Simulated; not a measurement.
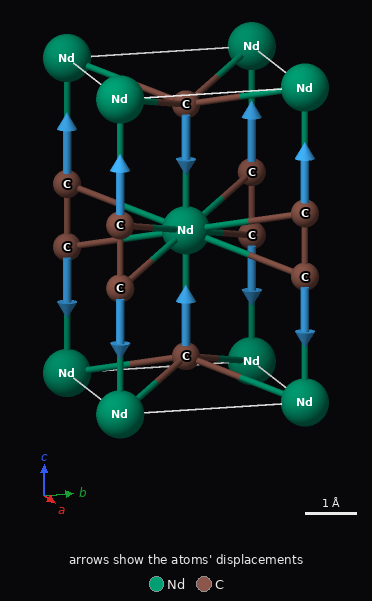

One vibrational mode of crystalline NdC2 (a generated structure) at the zone centre. Displacements are drawn as blue arrows; their common scale and sign are arbitrary. The picture is a ball-and-stick view of the conventional cell (2 times the calculation's cell), seen slightly off an axis. Lengths and directions refer to the drawn axes.

All numbers below come from DFT PBE, scalar-relativistic, plane waves, PAW; 4f electrons in the core of a trivalent norm-conserving potential. Set-up: plane-wave cutoff 660 eV; k-point mesh 16 × 16 × 16; occupations fermi dirac; smearing width 0.15 eV; no spin polarisation.

The frequencies depend somewhat on the k-mesh and the smearing.

Question: Describe the mode and give its frequency.

Answer: This is the A₁g mode at 204.7 meV, the highest optical level, Raman-active by symmetry. The Nd atoms stay at rest; all motion is along c; atoms of one kind move against one another, with no net shift of their sublattice; it stretches short C–C bonds (1.30 Å).

The PBE phonon run behind this took 9 min of wall time on one thread of Arm Neoverse V2, with a peak memory of 1.9 GiB. Launch command: `dft run input.yaml --threads 1 --pin off --max-ram 2560MiB --backend cpu --events-out ev --progress --plain --runs-dir out`. The host was shared with other jobs. The program was a development build.
